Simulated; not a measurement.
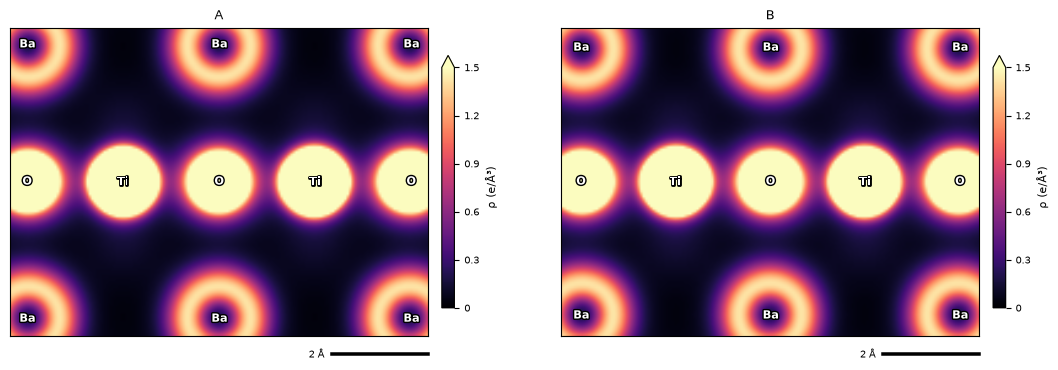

BaTiO3. The valence pseudo-density of two cells that differ in size and shape, on the (101̄) plane of each (indices in the axes of the calculation cell), at one length scale and on one colour scale: A has 13.1 Å³ an atom and B 12.3.

Level of theory: DFT, PBE, plane-wave PAW, default files, scalar-relativistic.

Core electrons are frozen (PAW), and the valence fields are smoothed inside the atomic spheres.

The larger cell:

```xyz
5
Lattice="4.0060 0.0000 0.0000 0.0000 4.0060 0.0000 0.0000 0.0000 4.0861" Properties=species:S:1:pos:R:3 pbc="T T T"
Ba    2.0030    2.0030    2.0431
Ti    0.0000    0.0000    0.0000
O     2.0030    0.0000    0.0000
O     0.0000    2.0030    0.0000
O     0.0000    0.0000    2.0431
```

The smaller cell: a = 3.952 Å, b = 3.952 Å, c = 3.952 Å, α = 90.00°, β = 90.00°, γ = 90.00°.

What does the compression do to the bonding and the properties?

Answer. From the larger cell to the smaller, one Ba–O contact goes from 2.86 to 2.79 Å, and the density at its midpoint from 0.18 to 0.21 e/Å³; Ti–O goes from 2.00 to 1.98 Å, and the density at its midpoint from 0.62 to 0.67 e/Å³; the pressure goes from −1.5 to 9 GPa; the Kohn–Sham gap goes from 1.7 eV to 1.9 eV.

Of two timed runs behind this (inputs of 5 atoms), the shorter took 7.6 s of wall time and the longer 14 s, on one thread of Arm Neoverse V1. Launch command: `dft run input.yaml --threads 1 --pin off --max-ram 3072MiB --backend cpu --events-out ev --progress --plain --runs-dir out`. The hosts were shared with other jobs. The program was a development build.
